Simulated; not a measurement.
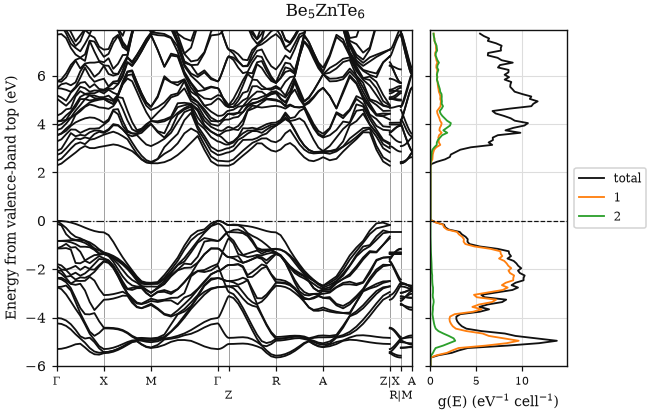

Band structure and density of states. Energies are counted from the top of the valence band. The partial curves are projected on Löwdin-orthogonalised atomic shells; they sum to less than the total at higher energies, where shells without a projector contribute.

System: Be₅ZnTe₆, space group P-4m2 (No. 115), 12 atoms in the cell.

Level of theory: DFT r2SCAN, scalar-relativistic, plane waves, PAW, no spin polarisation, 8×8×2 k mesh, Gaussian smearing of 0.02 eV.

Assign each number in the legend. The candidates: Be 2s, Te 5p.

Answer. 1 is Te 5p; 2 is Be 2s.

What does the band structure say about the gap?

Answer. The bands leave a gap. The gap along this path is 2.28 eV, from the valence-band top at Γ to the conduction-band bottom at Z; the smallest direct gap, at Γ, is only slightly larger at 2.29 eV.

The structure is an invented one, so it need not be a known or stable phase. Spin-orbit coupling is left out, which matters for Te.

Timing: the r2SCAN single point behind this (12 atoms in its input) took 16 min on one thread of Intel Xeon at 2.5 GHz (Skylake/Cascade Lake), with a peak memory of 2.1 GiB. The host was shared with other jobs. The program was a development build.
